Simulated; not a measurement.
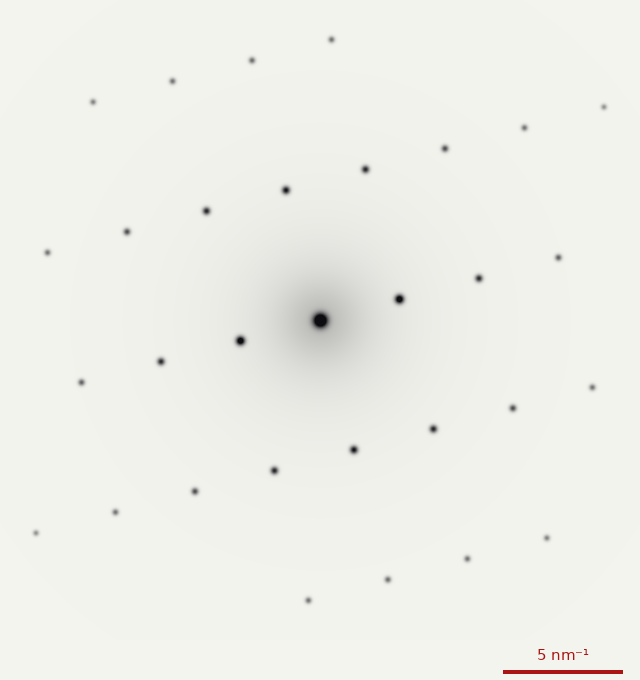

Computed electron diffraction pattern, 100 kV, single scattering only, B = 0.5 Å².

Describe the geometry of this pattern.

The spots form a rectangular net whose two shortest vectors correspond to d = 2.88 Å and 1.77 Å, 90.0° apart.

What is the point symmetry of the pattern, intensities included?

2mm.

Which crystal and zone produced it?

This cannot be fixed from one zone alone; the pattern is [211] of Ho, space group Fm-3m (No. 225), a = 4.997 Å. The net vectors are -1 1 1 and 0 -2 2. Structure: the input geometry of an electronic-structure calculation (not necessarily at equilibrium); the starting structure was generated, so it need not be a known form of this composition.

The PBE single point behind this took 8.9 s of wall time on 2 threads (processor not recorded). The program was a development build.
